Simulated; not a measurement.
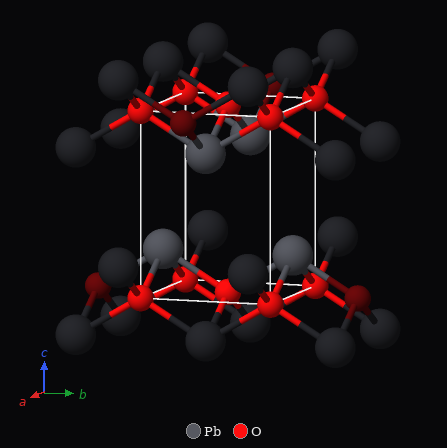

An orthographic ball-and-stick view of the structure, slightly off an axis. The outline marks the conventional unit cell. Atoms of adjacent cells appear where they bond to atoms in the box, in fainter colours.

PbO, space group P4/nmm (No. 129), a = 4.057 Å, b = 4.057 Å, c = 5.597 Å, α = 90.00°, β = 90.00°, γ = 90.00°. Provenance: a structure type known for this compound. Earlier steps of the study may have refined or changed the cell and positions. An electronic-structure calculation with the program was run on it.

This one geometry was computed with an electronic-structure code (DFT, plane waves, PAW) at six levels of theory: LDA, HSE06, PBE, r2SCAN, PBE with spin-orbit coupling and PBEsol.

**Which level gives the highest pressure at this volume, and what does that say about its equilibrium volume?**

Highest: PBE (0.0 GPa) and PBE with spin-orbit coupling (-0.1 GPa), which points to the largest equilibrium volume. Lowest, with the smallest volume: LDA (-5.3 GPa). Levels within 0.5 GPa of each other can't be told apart.

**How does the band gap change with the level of theory?**

LDA: a gap of 1.67 eV on the k-mesh; PBE with spin-orbit coupling: a gap of 1.72 eV on the k-mesh; PBEsol: a gap of 1.73 eV on the k-mesh; PBE: a gap of 1.80 eV, indirect; r2SCAN: a gap of 2.13 eV on the k-mesh; HSE06: a gap of 2.58 eV on the k-mesh.

**Collect the results in a table.**

| level | cutoff (eV) | k-mesh of the run's cell | gap (eV) | pressure (GPa) |
| --- | --- | --- | --- | --- |
| LDA | 420 | 8×8×6 | 1.67 | -5.3 |
| HSE06 | 420 | 4×4×4 | 2.58 | -3.2 |
| PBE | 420 | 8×8×6 | 1.80 | 0.0 |
| r2SCAN | 500 | 8×8×6 | 2.13 | -2.9 |
| PBE with spin-orbit coupling | 420 | 8×8×6 | 1.72 | -0.1 |
| PBEsol | 420 | 8×8×6 | 1.73 | -3.1 |

Gaps are taken on the k-mesh or band path of each run.

Wall times with 4 atoms in the input: LDA single point, 4.6 s; PBEsol single point, 4.7 s; r2SCAN single point, 12 s; PBE single point, 32 s; HSE06 single point, 34 s; PBE single point with spin-orbit coupling, 43 s. They ran on 2 threads of Arm Neoverse V1. Launch command: `dft run input.yaml --threads 2 --pin off --max-ram 2662MiB --backend cpu --events-out ev --progress --plain --runs-dir out`. This isn't a like-for-like benchmark. The hosts were shared with other jobs. The program was a development build.
